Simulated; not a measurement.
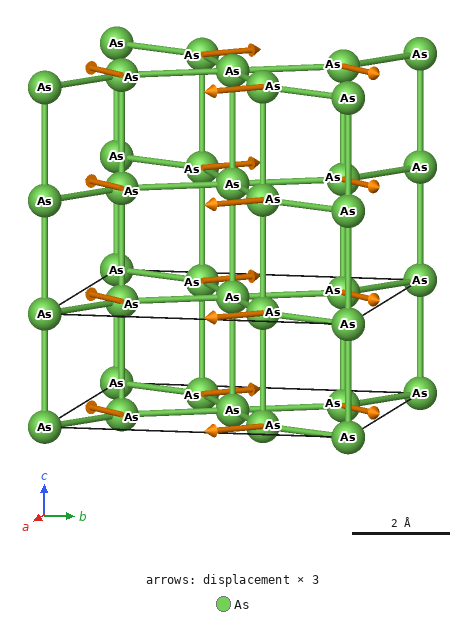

This is a relaxation of a crystal of As (a generated structure, set up in P4/mbm) (coarse preliminary run). The starting structure is drawn; orange arrows show the displacements (the part carried along by the change of the cell is left out), 3 times their true length.

Style: ball-and-stick. Shown: the cell of the calculation, repeated 1 × 1 × 3 with one cell outlined, slightly off an axis.

These are results of DFT PBE, scalar-relativistic, plane waves, PAW, not measurements. (plane-wave cutoff 420 eV; k-point mesh 4 × 4 × 8; occupations gaussian; smearing width 0.1 eV; no spin polarisation; cell and atoms relaxed; force threshold 0.04 eV/Å; at most 70 steps)

Q: What did the optimiser do to the structure, and how much energy did it gain?

A: After 7 accepted moves (10 points after the start) the energy has fallen by 4.875 eV per cell of the calculation. The largest force component goes from 1 to 0.0011 eV/Å. Pressure: 41.93 GPa at the start and 0.06 GPa at the end. The line search rejected the trial step at point 4 of the run, counted from 0. The SCF was repeated twice at an unchanged geometry on a basis and grid sized afresh for the cell, which shifted the energy by 44.2 meV per cell of the calculation at most. The largest moves relative to the cell, 0.48 Å, are those of As atoms. The volume changes by +33.1 %, with a = b 6.473 → 6.895 Å (+6.5 %), c 2.374 → 2.784 Å (+17.3 %). Some distances before and after: As–As 3.237 → 2.487 Å, As–As 2.374 → 2.784 Å, As–As 2.385 → 2.715 Å. Among the angles between lasting bonds that change: As–As–As 147.4° → 127.8°. The space group stays P4/mbm (No. 127). The run took 2.4 min on 1 thread of Arm Neoverse V1, with other jobs on the host, peak memory 0.46 GiB.
